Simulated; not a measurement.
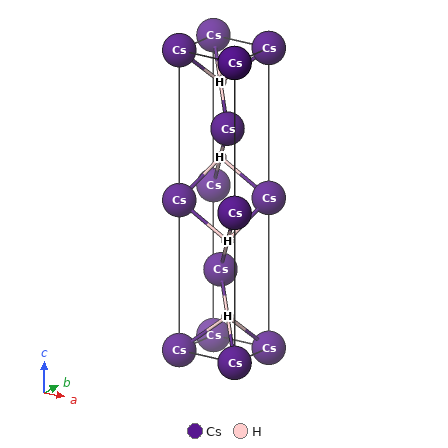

System: CsH, space group P6_3/mmc (No. 194) (cell built by us, not taken from a database). The picture shows the cell.

Input file:
```
crystal:
  lattice:
    - [4.4814744592, 0.0, 0.0]
    - [-2.2407372296, 3.881070728, 0.0]
    - [0.0, 0.0, 15.1221989975]
  atoms:
    - { symbol: Cs, position: [0.0, 0.0, 0.0] }
    - { symbol: Cs, position: [0.3333333333, 0.6666666667, 0.25] }
    - { symbol: Cs, position: [0.0, 0.0, 0.5] }
    - { symbol: Cs, position: [0.6666666667, 0.3333333333, 0.75] }
    - { symbol: H, position: [0.6666666667, 0.3333333333, 0.1244271785] }
    - { symbol: H, position: [0.6666666667, 0.3333333333, 0.3755728215] }
    - { symbol: H, position: [0.3333333333, 0.6666666667, 0.6244271785] }
    - { symbol: H, position: [0.3333333333, 0.6666666667, 0.8755728215] }
basis:
  ecutwfc: 420
kpoints:
  mp_grid: { grid: [6, 6, 2] }
hamiltonian:
  xc: pbe
scf:
  occupations: { method: fixed }
output:
  eigenvalues: true
phonons:
  method: dfpt
  dielectric: true
  rigid_motions: translations
  eigenvectors: true
  qmesh: [2, 2, 1]
  temperatures: { t_max: 1000, t_step: 100 }
  qpath:
    path:
      - [[0.0, 0.0, 0.0], [0.5, 0.0, 0.0], [0.33333333, 0.33333333, 0.0], [0.0, 0.0, 0.0], [0.0, 0.0, 0.5], [0.5, 0.0, 0.5], [0.33333333, 0.33333333, 0.5], [0.0, 0.0, 0.5]]
      - [[0.5, 0.0, 0.5], [0.5, 0.0, 0.0]]
      - [[0.33333333, 0.33333333, 0.5], [0.33333333, 0.33333333, 0.0]]
    npoints: 8
```

Run as:
```bash
dft run input.yaml --threads 1 --pin off --max-ram 2048MiB --backend cpu --events-out ev --progress --plain --runs-dir out
```

How it was computed, with an electronic-structure code: harmonic phonon frequencies at the irreducible points of a q mesh with atoms at rest in the given cell, q in fractions of the reciprocal cell vectors, no long-range term at q = 0, imaginary frequencies are negative, the first points where there are many; plane waves with PAW datasets. Level: PBE, no spin polarisation.

wave cutoff 420 eV; k mesh 6×6×2; occupations fixed; pressure 0 GPa; phonon method linear response; q mesh 2×2×1.

What does the calculation give for the phonon frequencies at several wave vectors (in fractions of the reciprocal vectors of the given cell)?

No frequency is imaginary, so the structure is stable to these displacements at the wave vectors computed. The highest mode among the wave vectors computed lies at 683.6 cm⁻¹, at (0 0 0) (at the zone centre itself the field of polar modes is left out).

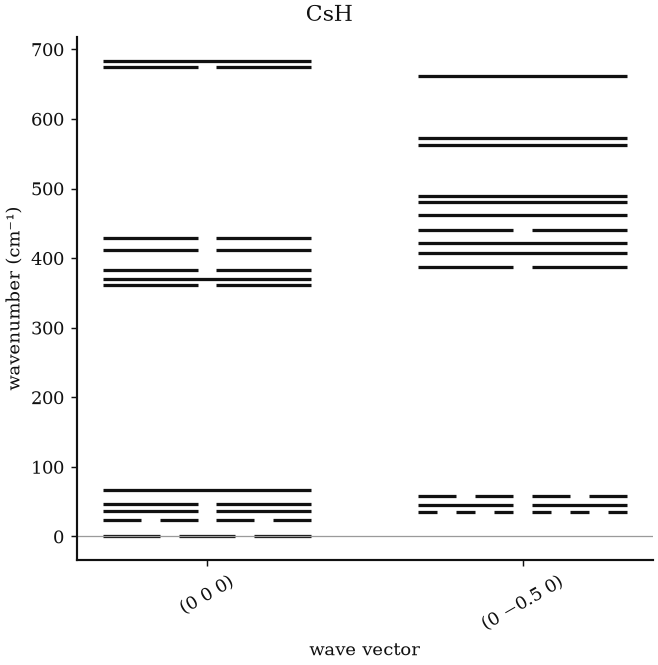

Imaginary frequencies are drawn as negative.

Cost: the PBE phonon run behind this needed 8.5 min (wall time) on one thread of Intel Xeon Platinum 8259CL (Skylake/Cascade Lake), with a peak memory of 1.4 GiB. The host was shared with other jobs. The program was a development build.
